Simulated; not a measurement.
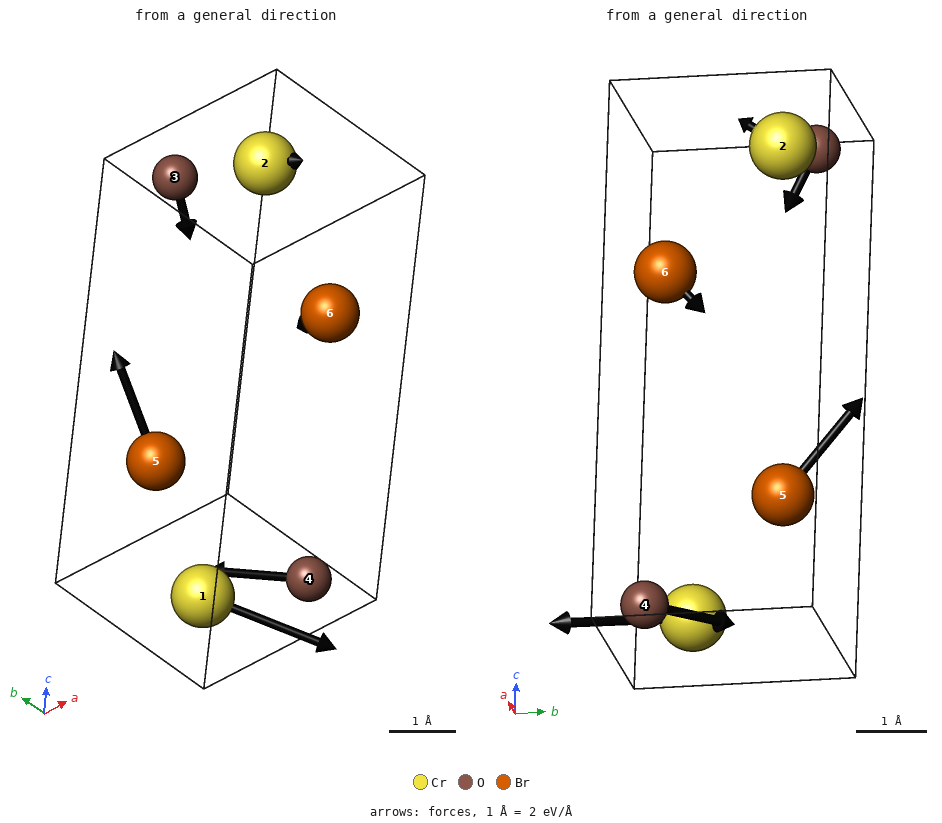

Crystal structure, spheres-only style, seen from two general directions. The parallelepiped is the simulation cell. The arrows are the computed forces on the atoms.

System: CrBrO. All computed values are from DFT, PAW plane waves, PBE+U. Settings: plane waves up to 420 eV, a 5×6×3 sampling of the Brillouin zone, Fermi-Dirac smearing of 0.1 eV, U_eff = 3.46 eV on Cr d, around-mean-field double counting, collinear spins.

> Would an optimiser stop at this geometry?

No. The atoms still feel forces of up to about 3.5 eV/Å, far above a usual threshold of 0.01 to 0.03 eV/Å.

> Which atom is furthest from force balance?

Cr1, about 3.5 eV/Å.

Provenance: a known structure type with the cell strained and the atoms shaken on purpose; not relaxed. It went into a calculation with the program.

The run behind this (6 atoms in its input) needed 68 s of wall time on one thread (processor not recorded). The program was a development build.
